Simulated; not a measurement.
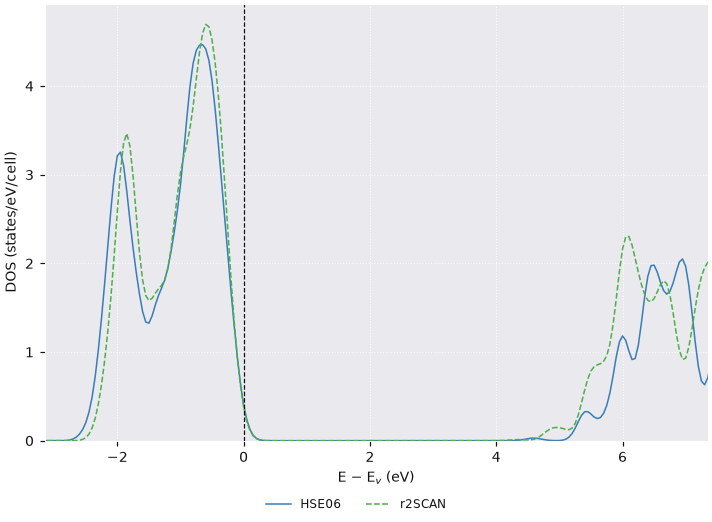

Total densities of states of NaI, space group Immm (No. 71), 2 atoms in the cell, rocksalt type, shear (xy) strain −4.0%, by two methods on the same cell. The curves are built from the levels of the k mesh with Gaussians 0.3 eV wide, which also blur the band edges. Each is counted from its own valence-band top.

> How do the methods compare?

HSE06 gives a gap of 4.59 eV and r2SCAN gives a gap of 4.35 eV.

Settings. HSE06: DFT, HSE06, plane waves, PAW, no spin polarisation, 6×6×6 k mesh, 420 eV cutoff. r2SCAN: DFT, r2SCAN, plane waves, PAW, no spin polarisation, 8×8×8 k mesh, 500 eV cutoff.

Spin-orbit coupling is left out, which matters for I.

Wall time of the runs with 2 atoms in the input: r2SCAN single point, 16 s; HSE06 single point, 3 min. They ran on 2 threads (processor not recorded). Each time covers all that its run computed. The program was a development build.
